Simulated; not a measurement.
**Single-point calculation, with input and output: Co**

Co (3 atoms in the cell), computed with DFT, PBE, PAW with the program's default frozen-core files, scalar-relativistic, spin-polarised.

It belongs to a series of runs on one base structure; here: volume scaled by 0.76, PAW files. Figures and captions count atoms from 1; the log counts them from 0 in places.

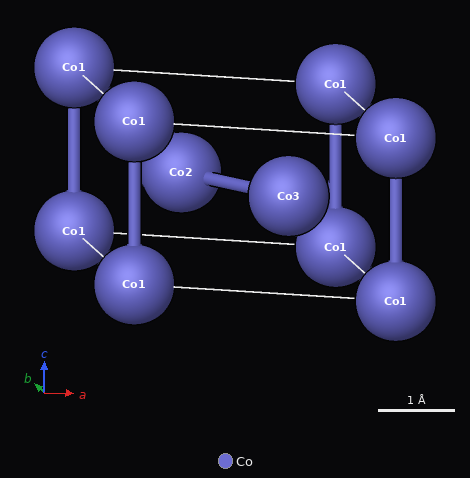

Figure 1. The structure (ball-and-stick view of the cell of the calculation, seen slightly off an axis; atoms are numbered from 1 in the order of the input).

**Key numbers**

```tsv
quantity	value
outcome	converged
space group (tolerance 0.01 Å)	P6/mmm (191)
electrons treated	51
free energy	−15376.1748 eV
Fermi energy	25.408 eV
net moment of the cell	4.02 μB
integrated absolute moment	4.26 μB
pressure	105.91 GPa
largest force (length of the vector)	under 0.001 eV/Å
hardware	2 threads of Arm Neoverse N1, 24 GiB of memory available, shared host
wall time	20 s (CPU time 39 s)
peak memory	0.46 GiB
```

The cell is under a pressure of 106 GPa at this level, so it is not at its volume of zero pressure.

**The input**
```yaml
crystal:
  lattice:
    - [3.631335663, 0.0, 0.0]
    - [-1.8156678315, 3.1448289338, 0.0]
    - [0.0, 0.0, 2.2067168637]
  atoms:
    - { symbol: Co, position: [0.0, 0.0, 0.0], spin: 1.7 }
    - { symbol: Co, position: [0.3333333333, 0.6666666667, 0.5], spin: 1.7 }
    - { symbol: Co, position: [0.6666666667, 0.3333333333, 0.5], spin: 1.7 }
magnetization:
  spin_polarized: true
kpoints:
  mp_grid: { grid: [10, 10, 14] }
scf:
  occupations: { method: fermi_dirac, width: 0.05 }
hamiltonian:
  xc: pbe
  pseudopotentials: { kind: paw }
output:
  forces: true
  stress: true
  eigenvalues: true
  populations: true
  write_density: true
  write_potential: true
  elf: true
  volumetric_format: npy
```

Launched with:
```bash
dft run input.yaml --threads 2 --pin off --max-ram 6144MiB --backend cpu --events-out ev --progress --plain --runs-dir out
```

**What the program printed**
```
Engine: dft, aarch64-unknown-linux-gnu
Pseudopotentials: kind: paw
Pseudopotential: Co, paw, valence charge 17, recommended cutoff 420 eV (normal), Co.paw
Functional definition: PBE
  parameter kappa = 0.804
  parameter beta = 0.06672455060314922
  exchange = pbe_x(kappa = kappa, mu = beta*pi^2/3)
  correlation = pbe_c(beta = beta)
Crystal: 3 atoms, lattice volume = 25.201 Å³
Basis set: ecut = 420 eV, 499 PW (Γ), exchange–correlation on 50×50×30 points (8 copies of the dense FFT grid, shifted against one another)
Bands: 34, of which v1, the nominal top of the filled ones, is band 26 counted from 1 (25 counted from 0)
Symmetry: 24 space group operations
Space group: P6/mmm (ITA 191), of the structure as read, at distance tolerance 2.9e-5 Å
Magnetic group: BNS 191.233 (UNI 1463), of the structure as read, at distance tolerance 2.9e-5 Å
k-points: 112 of 1400
Non-local potential: Co, projectors of the file, l = 0: 3, l = 1: 2, l = 2: 3, l = 3: 1
PAW form: soft (Blöchl's): semilocal exchange-correlation on the pseudo side does not see the compensation charge
PAW one-centre angular grid: Co, 590 points (default); XC on 64 Gauss nodes
Initial density: superposition of atomic densities (chi_scale 0.1, normalization cell)
Starting moments: Σ|m| = 5.1 μB on 3 of 3 sites
Initial wavefunctions: pseudopotential atomic-orbital guess
Functional: x = pbe(κ = 0.804, μ = 0.2195149727645171), c = pbe(β = 0.06672455060314922)
SCF iter   1: F=—  HF=-15372.862120 eV  |F-HF|=—  |Δ(HF+E_count)|=         —  Δρ=1.26e-1 (↑1.26e-1 ↓7.75e-2)  dr2=5.23e0  dr2_m=4.14e-1  M=3.763 μB ∫|m|=3.834 μB  β_m=0.30  ethr=3.10e-3  ⟨swp⟩=5.4  Hψ=26321  notcnv=0
Mixer restart at iter 1: flushing history
preconditioner: auto → none  [metal: Δε(μ)=0.004 eV  Ē_g=10.530 eV  σ=0.050 eV  W_gap=0.02  n_scr=8 (ndim 8)  ℏωp=38.4 eV  f_vac=0.000  D(μ)=4.16/eV (n_scr^D=68)  sad-step TF]
SCF iter   2: F=—  HF=-15371.769713 eV  |F-HF|=—  |Δ(HF+E_count)|=    1.09e0  Δρ=3.57e-2 (↑2.20e-2 ↓3.57e-2)  dr2=3.96e-1  dr2_m=7.24e-2  M=4.171 μB ∫|m|=4.274 μB  β_m=0.34  ethr=3.10e-3  ⟨swp⟩=3.0  Hψ=15072  notcnv=0  defer=332
SCF iter   3: F=—  HF=-15373.717723 eV  |F-HF|=—  |Δ(HF+E_count)|=    1.95e0  Δρ=2.50e-2 (↑2.50e-2 ↓1.35e-2)  dr2=6.17e-2  dr2_m=4.33e-2  M=4.200 μB ∫|m|=4.343 μB  β_m=0.51  ethr=7.76e-4  ⟨swp⟩=2.1  Hψ=10488  notcnv=0  defer=333
SCF iter   4: F=—  HF=-15375.417565 eV  |F-HF|=—  |Δ(HF+E_count)|=    1.70e0  Δρ=2.50e-2 (↑2.50e-2 ↓1.59e-2)  dr2=2.02e-1  dr2_m=1.49e-2  M=4.128 μB ∫|m|=4.310 μB  β_m=0.59  ethr=1.21e-4  ⟨swp⟩=2.9  Hψ=15576  notcnv=0  defer=338
SCF iter   5: F=—  HF=-15375.959526 eV  |F-HF|=—  |Δ(HF+E_count)|=   5.42e-1  Δρ=2.75e-2 (↑2.44e-2 ↓2.75e-2)  dr2=4.13e-1  dr2_m=1.57e-2  M=4.091 μB ∫|m|=4.297 μB  β_m=0.43  ethr=1.21e-4  ⟨swp⟩=3.0  Hψ=16987  notcnv=0  defer=337
SCF iter   6: F=—  HF=-15376.145550 eV  |F-HF|=—  |Δ(HF+E_count)|=   1.86e-1  Δρ=7.18e-3 (↑7.18e-3 ↓2.77e-3)  dr2=1.18e-2  dr2_m=2.68e-3  M=4.037 μB ∫|m|=4.259 μB  β_m=0.68  ethr=1.21e-4  ⟨swp⟩=2.9  Hψ=16297  notcnv=0  defer=342
SCF iter   7: F=—  HF=-15376.173453 eV  |F-HF|=—  |Δ(HF+E_count)|=   2.79e-2  Δρ=1.57e-3 (↑1.57e-3 ↓1.07e-3)  dr2=4.00e-4  dr2_m=2.86e-4  M=4.022 μB ∫|m|=4.254 μB  β_m=0.84  ethr=2.31e-5  ⟨swp⟩=2.1  Hψ=12954  notcnv=0  defer=348
SCF iter   8: F=—  HF=-15376.174767 eV  |F-HF|=—  |Δ(HF+E_count)|=   1.31e-3  Δρ=3.70e-4 (↑2.41e-4 ↓3.70e-4)  dr2=4.79e-5  dr2_m=4.40e-6  M=4.019 μB ∫|m|=4.255 μB  β_m=0.81  ethr=7.85e-7  ⟨swp⟩=2.1  Hψ=13334  notcnv=0  defer=348
SCF iter   9: F=—  HF=-15376.174753 eV  |F-HF|=—  |Δ(HF+E_count)|=   1.33e-5  Δρ=2.72e-5 (↑1.99e-5 ↓2.72e-5)  dr2=1.73e-7  dr2_m=6.71e-8  M=4.019 μB ∫|m|=4.255 μB  β_m=0.87  ethr=9.39e-8  ⟨swp⟩=2.3  Hψ=11296  notcnv=0  defer=348
SCF iter  10: F=—  HF=-15376.174753 eV  |F-HF|=—  |Δ(HF+E_count)|=   3.69e-9  Δρ=2.29e-5 (↑2.29e-5 ↓5.67e-6)  dr2=1.02e-7  dr2_m=2.05e-8  M=4.019 μB ∫|m|=4.255 μB  β_m=0.89  ethr=3.39e-10  ⟨swp⟩=2.2  Hψ=12027  notcnv=0  defer=348
SCF iter  11: F=—  HF=-15376.174753 eV  |F-HF|=—  |Δ(HF+E_count)|=   1.99e-8  Δρ=1.03e-5 (↑8.13e-6 ↓1.03e-5)  dr2=4.72e-8  dr2_m=4.78e-10  M=4.019 μB ∫|m|=4.255 μB  β_m=0.77  ethr=2.00e-10  ⟨swp⟩=2.0  Hψ=13350  notcnv=0  defer=348
SCF iter  12: F=-15376.174753 eV  HF=-15376.174753 eV  |F-HF|=8.00e-10  |Δ(HF+E_count)|=  9.59e-10  Δρ=2.17e-6 (↑8.64e-7 ↓2.17e-6)  dr2=1.32e-9  dr2_m=1.57e-10  M=4.019 μB ∫|m|=4.255 μB  ethr=9.26e-11  ⟨swp⟩=9.7  Hψ=46359  notcnv=0
SCF 1 converged in 12 iterations: F = -15376.174753 eV  dr2 = 1.32e-9
  greatest PAW one-centre occupation: 1.001 electrons in one spin orbital (limit 2), on the Co atom at site 2 (counted from 0), in its partial waves of l = 1
```

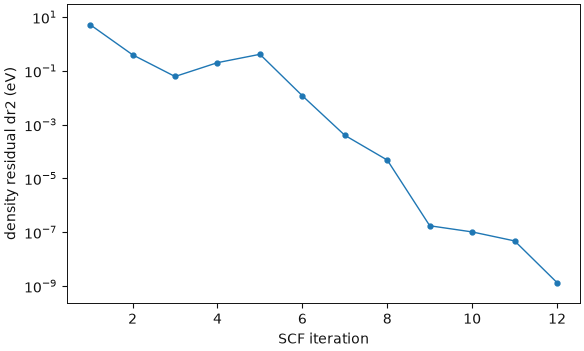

Figure 2. Convergence of the self-consistent field: density residual dr2 against the SCF iteration. The residual falls unevenly and jumps up by a factor of two or more 2 times on the way down.

```
SCF converged after 12 iterations
Magnetization: 4.0187 μB (27.5093 up, 23.4907 down)
Absolute magnetization: 4.2574 μB (∫|ρ↑−ρ↓|, with the PAW one-centre terms)
Spin contamination: 0.0366 ħ² per cell (⟨S²⟩ above its minimum at these occupations)
Per-site moments (μB) at R_I (Å): [(1.4515853010076505, 0.91027070627625), (1.3247365689165231, 0.864827956798631), (1.3247365689165234, 0.864827956798631)]
Free energy (F): -15376.174753 eV
Harris-Foulkes:  -15376.174753 eV  (|F-HF|=8.00e-10)
Internal energy: -15376.155063 eV  (E = F + TS)
E sigma→0 (E₀):  -15376.164908 eV
Entropy (-TS):   -0.019691 eV (-6.564 meV/atom)
Fermi energy:    25.408015 eV
--- Per-component energies (eV) ---
  E_band       = -421.409546
  E_kinetic    = 1391.102869
  E_local      = -7412.242158  (includes V_loc(G=0)·N_el)
  E_nonlocal   = 1370.203644
  E_hartree    = 3170.710200
  E_xc         = -486.382351
  E_vxc        = -628.378511  (∫ρ·V_xc dr)
  E_paw        = -4554.685545  (= ΣΔE_a)
  E_vpaw       = -1483.519902  (= ΣTr[D̂ρ^β])
  E_aug_tail   = 0.000281  (compensation charges beyond the density's cutoff)
  E_ewald      = -8854.862003
  E_smearing   = -0.019691  (= −TS)
  E_closure    = -0.000000  (closes the sum)
  Σ components = -15376.174753   (vs F -15376.174753, Δ=0.00e0)
--- Forces (eV/Å), atoms counted from 1 ---
  atom   1  Co     0.00000000    -0.00000000     0.00000000
  atom   2  Co    -0.00000000     0.00000000     0.00000000
  atom   3  Co    -0.00000000    -0.00000000     0.00000000
  max |Σ_I F_I| component: 1.16e-17 eV/Å
--- Stress (GPa, compression-positive) ---
      105.887238       0.000000       0.000000
        0.000000     105.887238       0.000000
        0.000000       0.000000     105.956123
  P = ⅓ Tr σ = 105.9102 GPa (1059.102 kbar)
--- Band table (eV; the first three rows and the last of 224) ---
  k-point 0 ↑: bands = ["-71.0325", "-70.7836", "-70.7645", "-34.5188", "-34.5188", "-34.2154", "-34.2154", "-33.9644", "-33.8003", "-33.7821", "-33.7821", "-33.7312", "14.6374", "19.1738", "20.9976", "20.9976", "21.0461", "21.0461", "21.4418", "21.9091", "22.6000", "22.6000", "23.2235", "23.2235", "23.4069", "23.4069", "25.1992", "25.1992", "33.4054", "33.4054", "33.4401", "33.4401", "37.1561", "37.2368"]
  k-point 1 ↑: bands = ["-71.0272", "-70.7797", "-70.7614", "-34.5152", "-34.5152", "-34.2078", "-34.2078", "-33.9920", "-33.8269", "-33.7841", "-33.7841", "-33.7614", "14.8147", "19.2998", "20.8736", "20.8736", "20.9638", "20.9638", "21.6314", "22.0382", "22.5169", "22.5169", "23.3793", "23.3793", "23.3824", "23.3824", "25.1547", "25.1547", "33.5691", "33.5691", "33.6274", "33.6274", "37.1715", "37.2507"]
  k-point 2 ↑: bands = ["-71.0125", "-70.7690", "-70.7530", "-34.5052", "-34.5052", "-34.1858", "-34.1858", "-34.0690", "-33.9014", "-33.8455", "-33.7903", "-33.7903", "15.3318", "19.6476", "20.5354", "20.5354", "20.7408", "20.7408", "22.1783", "22.4220", "22.4304", "22.4304", "23.2935", "23.2935", "23.6679", "23.6679", "25.0578", "25.0578", "34.0392", "34.0392", "34.1616", "34.1616", "37.1443", "37.2871"]
  k-point 111 ↓: bands = ["-69.1756", "-69.1471", "-68.9088", "-33.0194", "-32.9190", "-32.8820", "-32.5819", "-32.5490", "-32.4644", "-32.2253", "-32.2126", "-32.1510", "19.3777", "20.7191", "21.2425", "21.2869", "21.4537", "21.5343", "22.9934", "23.6165", "23.8869", "24.0332", "25.0572", "26.6132", "26.7682", "26.7868", "27.0767", "28.0627", "30.1969", "31.6472", "34.8969", "35.1214", "36.2479", "44.0463"]
--- Löwdin populations: 3 sites ---
  site symbol       q [e]    m [muB]
     0     Co     16.8440     1.4622
     1     Co     16.7810     1.3338
     2     Co     16.7810     1.3338
  spilling = 0.011645 (of n_electrons = 51.000000)
```

**File populations.tsv**
```
# site	symbol	l	j	q_up	q_dn
# orbitals = lowdin
# n_electrons = 51.000000
# spilling = 0.011645
0	Co	0_3S	-	0.989568	0.989870
0	Co	0_4S	-	0.463352	0.474997
0	Co	1_3P	-	2.998264	2.998186
0	Co	2_3D	-	4.701935	3.227844
1	Co	0_3S	-	0.987477	0.987753
1	Co	0_4S	-	0.436880	0.458508
1	Co	1_3P	-	2.997714	2.997259
1	Co	2_3D	-	4.635362	3.280089
2	Co	0_3S	-	0.987477	0.987753
2	Co	0_4S	-	0.436880	0.458508
2	Co	1_3P	-	2.997714	2.997259
2	Co	2_3D	-	4.635362	3.280089
```

**File rho_z.tsv**
```
# z_ang	rho[e/angstrom^3]	rho_spin[e/angstrom^3]
# format = dft-planar-average/11
# lattice	3.631335663	0.000000000	0.000000000
# lattice	-1.815667831	3.144828934	0.000000000
# lattice	0.000000000	0.000000000	2.206716864
# sites	3
# site	27	0.000000000	0.000000000	0.000000000
# site	27	0.000000000	2.096552623	1.103358432
# site	27	1.815667831	1.048276311	1.103358432
0.000000	2.207001e0	1.946257e-1
0.147114	1.918916e0	1.589461e-1
0.294229	1.371107e0	9.631184e-2
0.441343	1.045443e0	6.469139e-2
0.588458	1.146006e0	7.747224e-2
0.735572	1.768461e0	1.375296e-1
0.882687	2.893169e0	2.392498e-1
1.029801	3.931638e0	3.244954e-1
1.176916	3.931638e0	3.244954e-1
1.324030	2.893169e0	2.392498e-1
1.471145	1.768461e0	1.375296e-1
1.618259	1.146006e0	7.747224e-2
1.765373	1.045443e0	6.469139e-2
1.912488	1.371107e0	9.631184e-2
2.059602	1.918916e0	1.589461e-1
```

**File v_z.tsv**
```
# z_ang	v_es[eV]	v_tot_up[eV]	v_tot_dn[eV]
# format = dft-planar-average/11
# xc	pbe
# density_cutoff_ev	1680
# datasets	Co=:simpson_from_first_knot:soft
# lattice	3.631335663	0.000000000	0.000000000
# lattice	-1.815667831	3.144828934	0.000000000
# lattice	0.000000000	0.000000000	2.206716864
# sites	3
# site	27	0.000000000	0.000000000	0.000000000
# site	27	0.000000000	2.096552623	1.103358432
# site	27	1.815667831	1.048276311	1.103358432
0.000000	1.446947e1	5.706251e-1	3.854826e-1
0.147114	1.438781e1	5.701960e-1	4.619997e-1
0.294229	1.371696e1	-8.057906e-2	-2.108078e-2
0.441343	1.211611e1	-1.935036e0	-1.706002e0
0.588458	9.976336e0	-4.625177e0	-4.303443e0
0.735572	7.852801e0	-7.493217e0	-7.226722e0
0.882687	6.074309e0	-1.000840e1	-9.913961e0
1.029801	4.966375e0	-1.159554e1	-1.166263e1
1.176916	4.966375e0	-1.159554e1	-1.166263e1
1.324030	6.074309e0	-1.000840e1	-9.913961e0
1.471145	7.852801e0	-7.493217e0	-7.226722e0
1.618259	9.976336e0	-4.625177e0	-4.303443e0
1.765373	1.211611e1	-1.935036e0	-1.706002e0
1.912488	1.371696e1	-8.057906e-2	-2.108078e-2
2.059602	1.438781e1	5.701960e-1	4.619997e-1
```

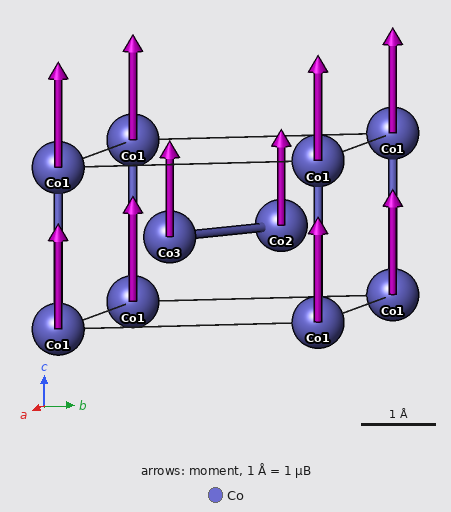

Figure 3. Magnetic moments of the sites as pink arrows (ball-and-stick view of the cell of the calculation, seen slightly off an axis; atoms are numbered from 1 in the order of the input); small moments hardly show. The run is collinear, so the axis drawn is arbitrary. Site moments: Co1 (1.45 μB); Co2, Co3 (1.32 μB). They are counted near the atoms and needn't add up to the moment of the cell.

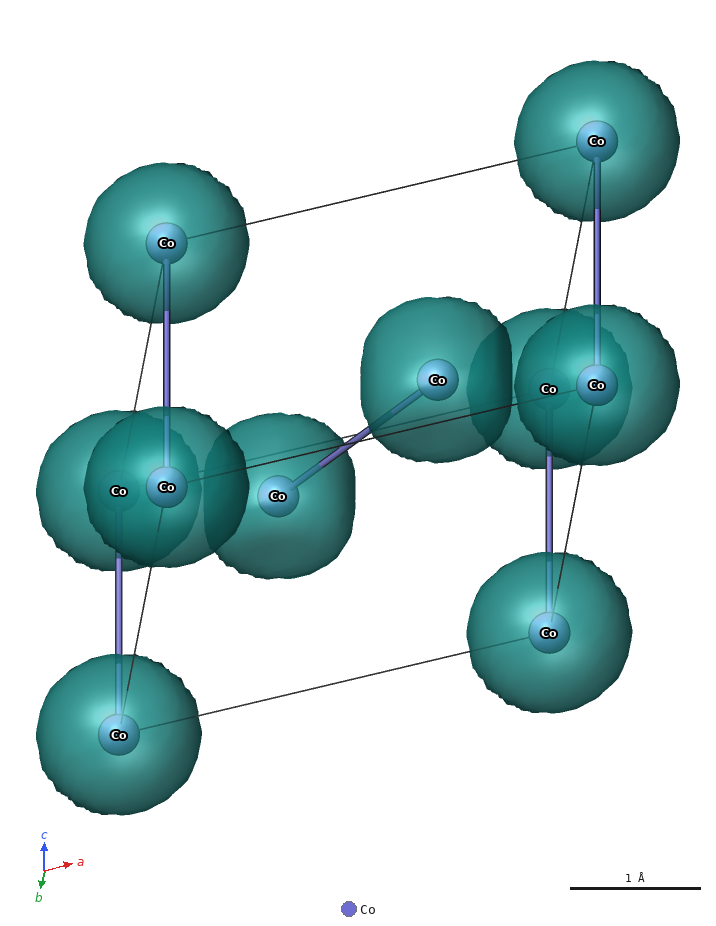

Figure 4. Isosurfaces of the magnetisation density (up minus down) at +0.3 (teal) and −0.3 e/Å³ (pink), seen at an oblique angle. Sticks mark near contacts. The outline is the cell set on symmetry axes. The cell of the calculation (3 atoms) carries 4.0 μB net. Only one sign reaches the isovalue. The plotted fields are those of the smooth pseudo-waves, so they aren't physical inside the PAW spheres.

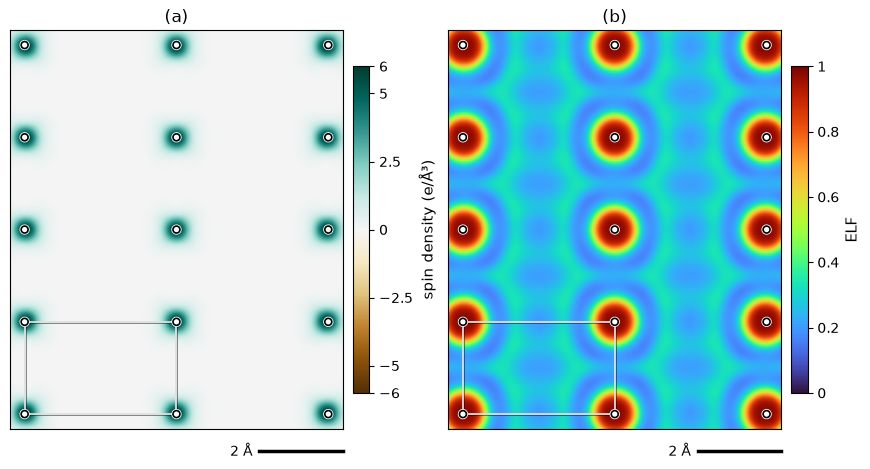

Figure 5. (a) magnetisation density (up minus down); (b) ELF on the (100) plane of the conventional cell. Circles mark the nuclei in the plane (Co). Atoms in the plane: Co. Co–Co (2.21 Å): the ELF is about 0.25 at the midpoint (no localised pair between them). The strong features right at Co lie inside the PAW spheres (semicore, d or f shells) and say nothing about bonding. The cell of the calculation (3 atoms) carries 4.0 μB net.
